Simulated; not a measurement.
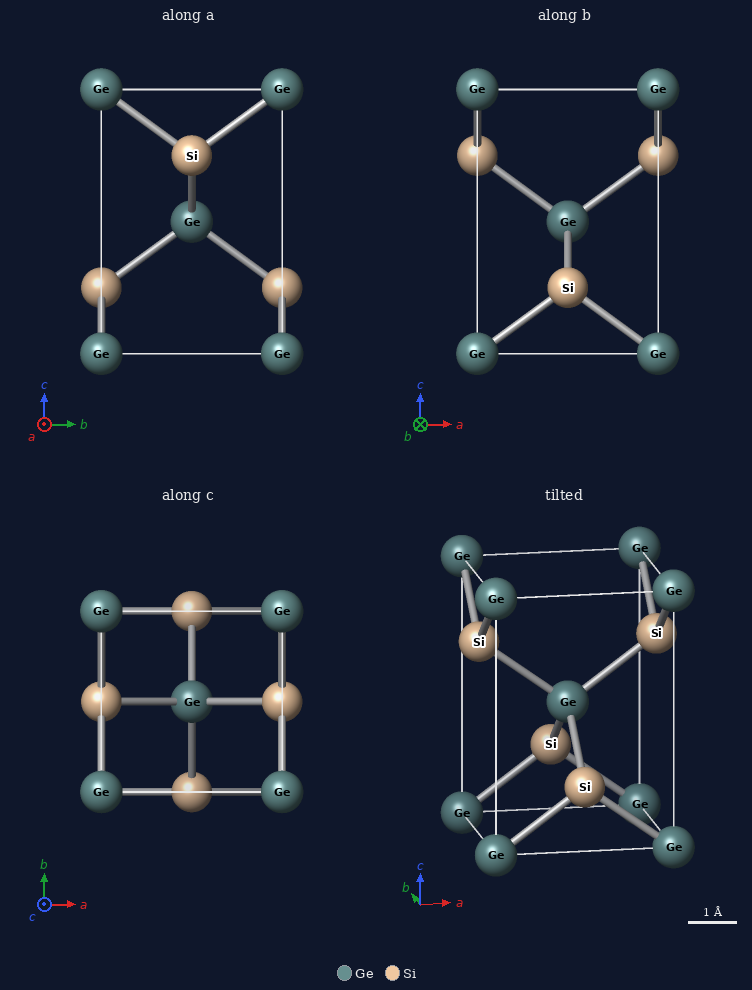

This ball-and-stick model is shown along the a axis, along the b axis, along the c axis and slightly off an axis. The lines enclose the conventional unit cell; boundary atoms appear with their images.

Lattice parameters: a = 3.844 Å, b = 3.844 Å, c = 5.620 Å, α = 90.00°, β = 90.00°, γ = 90.00°. Put a along x and b in the xy plane.

Reconstruct the structure as a POSCAR file.

```
Ge Si
1.0
     3.844    0.000    0.000
     0.000    3.844    0.000
     0.000    0.000    5.620
Ge Si
2 2
Direct
  0.0000 0.0000 0.0000
  0.5000 0.5000 0.5000
  0.5000 0.0000 0.2500
  0.0000 0.5000 0.7500
```

Provenance: a structure type filled with these elements by a generator (whether the compound takes this form wasn't checked). The cell was then strained or its atoms displaced on purpose. It was the input of a calculation with the program.

The HSE06 single point behind this (2 atoms in its input) took 26 s of wall time on 4 threads (processor not recorded). The program was a development build.
